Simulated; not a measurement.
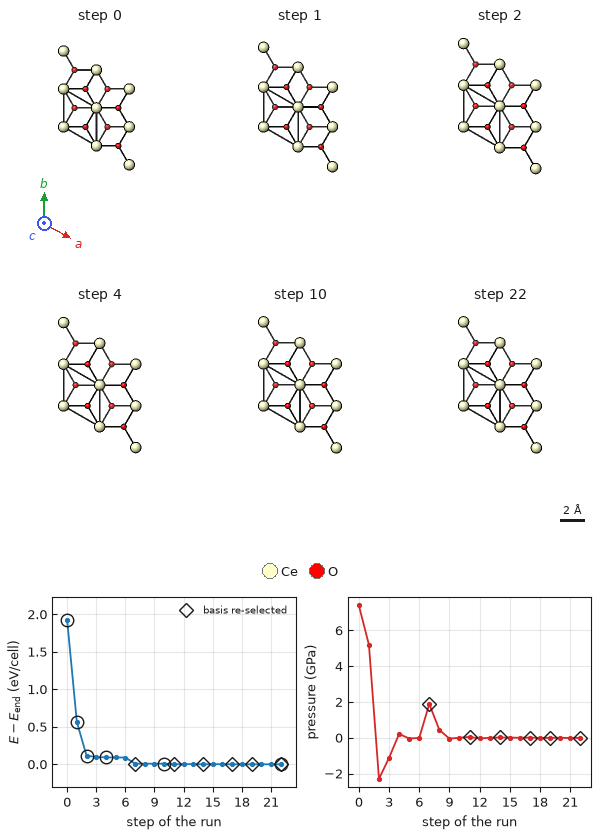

Frames of a relaxation of solid CeO2 (built on the CdI2 type), marked on the history of the run. Style: ball-and-stick. Shown: the cell of the calculation, repeated 2 × 2 × 1 with one cell outlined, along the c axis.

All numbers below come from an electronic-structure code, DFT PBEsol, scalar-relativistic, plane waves, PAW.

Input file:
```yaml
crystal:
  lattice:
    - [3.2341347481, 0.0, 0.0]
    - [-1.6170673741, 2.8008428512, 0.0]
    - [0.0, 0.0, 5.2173305843]
  atoms:
    - { symbol: Ce, position: [0.0, 0.0, 0.0] }
    - { symbol: O, position: [0.3333333333, 0.6666666667, 0.252] }
    - { symbol: O, position: [0.6666666667, 0.3333333333, 0.748] }
basis:
  ecutwfc: 420
  ecutrho_ratio: 4
kpoints:
  mp_grid: { grid: [12, 12, 8] }
hamiltonian:
  xc: pbesol
scf:
  occupations: { method: gaussian, width: 0.05 }
output:
  forces: true
  stress: true
  eigenvalues: true
relax:
  f_tol: 0.01
  max_steps: 60
  cell: { stress_tol: 0.04 }
```

Command:
```bash
dft run input.yaml --threads 4 --pin off --max-ram 8192MiB --backend cpu --events-out ev --progress --plain --runs-dir out
```

Describe the path.

Answer. The largest moves relative to the cell, 0.41 Å, are those of O2 and O3. O3 goes along +c. Ce stays in place. The drawn cell changes as follows: a = b 3.234 → 3.582 Å (+10.8 %), c 5.217 → 5.147 Å (−1.4 %); the volume changes by +21.0 %. Some distances before and after: Ce1–Ce1 3.234 → 3.582 Å, Ce1–O2 2.284 → 2.252 Å. Bond angles that change, for instance: Ce1–O2–Ce1 90.2° → 105.4°, O2–Ce1–O3 89.8° → 74.6°, O2–Ce1–O2 90.2° → 105.4°. The space group stays P-3m1 (No. 164). After 16 accepted moves (22 points after the start) the energy has fallen by 1.927 eV per cell of the calculation. The largest force component goes from 2.7 to 0.00071 eV/Å. The pressure goes from 7.40 to 0.00 GPa. At 6 points the geometry stayed and the basis and grid were re-selected for the new cell (energy shift of 82.0 meV per cell of the calculation at most each time). The run took 52 s on 4 threads of Arm Neoverse V1, with other jobs on the host, peak memory 0.48 GiB. Energy changes below include the shifts from bases selected anew. From step 0 to 1: O atoms move most (0.17 Å), volume +6.7 %, energy −1.361 eV per cell of the calculation. From step 1 to 2: O atoms move most (0.15 Å), volume +8.2 %, energy −0.450 eV per cell of the calculation. From step 2 to 4: O atoms move most (0.02 Å), volume −2.1 %, energy −23.6 meV per cell of the calculation. From step 4 to 10: O atoms move most (0.03 Å), volume +3.0 %, energy −83.8 meV per cell of the calculation. From step 10 to 22: O atoms move most (0.04 Å), volume +4.0 %, energy −9.0 meV per cell of the calculation.

Limits of the set-up: without a dispersion correction the spacing of layers or molecules that only dispersion holds together is unreliable; 4f states are treated without a Hubbard U.
